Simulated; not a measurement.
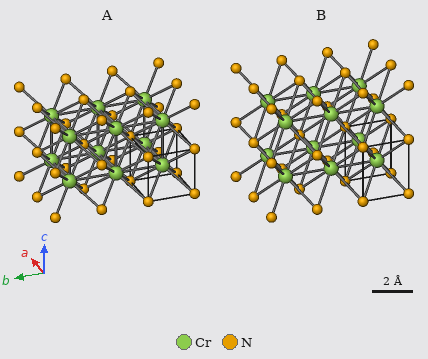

Two geometries of solid CrN (a generated structure, set up in P4/mmm) (coarse preliminary run), drawn at one scale. One is the start of a relaxation, the other its converged end. A ball-and-stick model of the cell of the calculation, repeated 2 × 3 × 2 with one cell outlined, seen from a free direction.

Method: DFT PBE, scalar-relativistic, plane waves, PAW. Settings: plane-wave cutoff 420 eV; k-point mesh 8 × 8 × 6; occupations gaussian; smearing width 0.1 eV; collinear spin; cell and atoms relaxed; force threshold 0.04 eV/Å; at most 70 steps.

Question: Which of the two is the end point?

Answer: Structure A is the relaxed one. No atom moves by more than 0.005 Å relative to the cell. The volume changes by −14.9 %, with a = b 2.468 → 2.508 Å (+1.6 %), c 3.044 → 2.509 Å (−17.6 %). Near-neighbour distances that change, for instance: Cr–Cr 3.044 → 2.509 Å, Cr–N 2.316 → 2.172 Å, Cr–Cr 2.468 → 2.508 Å. The space group (tolerance 0.01 Å) goes from P4/mmm (No. 123) to Pm-3m (No. 221). Over 7 accepted moves (9 points after the start) the energy falls by 612 meV per atom. All forces vanish by symmetry, so only the cell relaxes. Pressure: −20.08 GPa at the start and 0.00 GPa at the end. At 2 points the geometry stayed and the basis and grid were re-selected for the new cell (energy shift of 1.3 meV per atom at most each time).

Time and hardware: the PBE cell relaxation behind this (2 atoms in its input) needed 31 s of wall time on one thread of Arm Neoverse V2, with a peak memory of 0.29 GiB. Command: `dft run input.yaml --threads 1 --pin off --max-ram 2048MiB --backend cpu --events-out ev --progress --plain --runs-dir out`. The host was shared, so the time is rough. The program was a development build.
